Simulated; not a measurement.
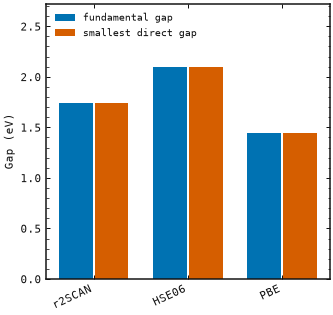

Gaps of LuSb, space group R3m (No. 160), 2 atoms in the cell, zincblende type, epitaxial (111) strain −1.8%, at several levels of theory on one cell (plane waves and PAW; edges over the mesh and the special points).

### How does the gap depend on the level, and does its kind change?

In rising order: PBE 1.44 eV, r2SCAN 1.74 eV and HSE06 2.09 eV. It is direct at every level.

Timing: 3 timed runs behind this (inputs of 2 atoms) took 2.9 to 37 s of wall time each, on 4 threads (processor not recorded). The program was a development build.
